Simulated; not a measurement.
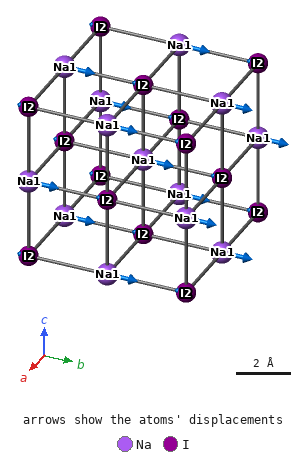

One vibrational mode of a crystal of NaI (a generated structure) at the zone centre. The blue arrows are the displacements of the atoms (eigenvector over the root of the mass), of arbitrary overall length and sign. A ball-and-stick model of the conventional cell (4 times the calculation's cell), seen from a free direction. Lengths and directions refer to the drawn axes.

Computed with DFT PBE, scalar-relativistic, plane waves, PAW. Set-up: plane-wave cutoff 420 eV; k-point mesh 8 × 8 × 8; occupations fixed; no spin polarisation.

Frequencies are those without the non-analytic (LO–TO) term.

### Describe the mode and give its frequency.

This is the T₁u mode (triply degenerate; one member of the set is drawn) at 103 cm⁻¹, the only optical level, infrared-active by symmetry. The Na sublattice moves against the I sublattice, along b; it stretches short I–Na bonds (3.26 Å); the kinetic energy is shared as Na 85 %, I 15 %. Its infrared intensity is 5.2 (D/Å)²/amu for the set. The value is the transverse one; the longitudinal partner lies at 163 cm⁻¹.

The PBE phonon run behind this needed 8.6 min on one thread of Arm Neoverse V2, with a peak memory of 1.3 GiB. Launch command: `dft run input.yaml --threads 1 --pin off --max-ram 2048MiB --backend cpu --events-out ev --progress --plain --runs-dir out`. The host was shared with other jobs. The program was a development build.
